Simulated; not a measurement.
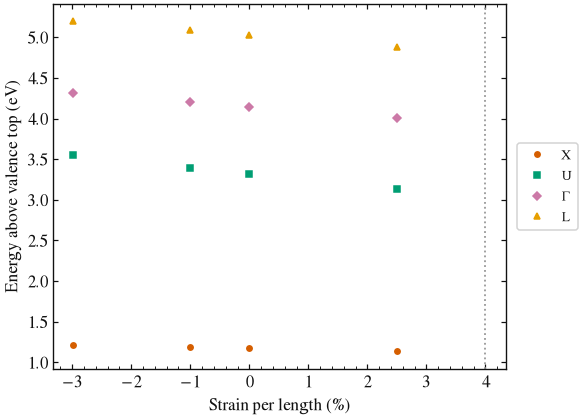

Lowest conduction level at each named k point, counted from the valence-band top at Γ. The names follow the standardised cell of this lattice; in reduced coordinates of the cell that was run, X is (0.5, 0, 0.5), U is (0.625, 0.25, 0.625) and L is (0.5, 0.5, 0.5). One run is left out (dotted line).

System: antifluorite-type Be₂C, space group Fm-3m (No. 225), 3 atoms in the primitive cell, relaxed with r2SCAN; unstrained, cubic a = 4.321 Å. All lengths are scaled by the strain listed; symmetry fixes the atoms. Points keep the names and reduced coordinates of the unstrained primitive cell. PBE, built-in PAW set, no spin polarisation, no spin-orbit coupling, 10×10×10 k mesh, 420 eV cutoff.

| strain | X (eV) | U (eV) | Γ (eV) | L (eV) |
| --- | --- | --- | --- | --- |
| −2.98 % | 1.21 | 3.55 | 4.32 | 5.20 |
| −1 % | 1.19 | 3.40 | 4.20 | 5.09 |
| 0 % | 1.17 | 3.32 | 4.15 | 5.03 |
| +2.5 % | 1.14 | 3.14 | 4.00 | 4.88 |

**Estimate the values at +4 %.**

Fits through the other points give 1.12 eV at X, 3.02 eV at U, 3.92 eV at Γ and 4.79 eV at L (straight lines). The run itself gives 1.12, 3.03, 3.92 and 4.79 eV, within 0.01 eV of the estimates.

**Which of these conduction levels is lowest, and does that change?**

The lowest is the one at X, over the whole range, so among these points the gap stays indirect.

**How fast do the levels move with strain?**

Straight lines through the points have slopes of −13 at X, −74 at U, −57 at Γ and −58 at L (meV for each 1 % of strain).

LDA, GGA and most meta-GGA functionals understate gaps. The cell was built by a generator and needn't be a form met in nature. The lowest empty level at Γ is threefold here, not the s-like one.

Timing: 5 timed runs behind this (PBE single point; inputs of 3 atoms) took 0.4 to 0.48 s of wall time each (median 0.44 s), on 4 threads of Arm Neoverse V1. Launch command of the longest: `dft run input.yaml --threads 4 --pin off --max-ram 4608MiB --backend cpu --events-out ev --progress --plain --runs-dir out`. The hosts were shared, so the times are rough. The program was a development build.
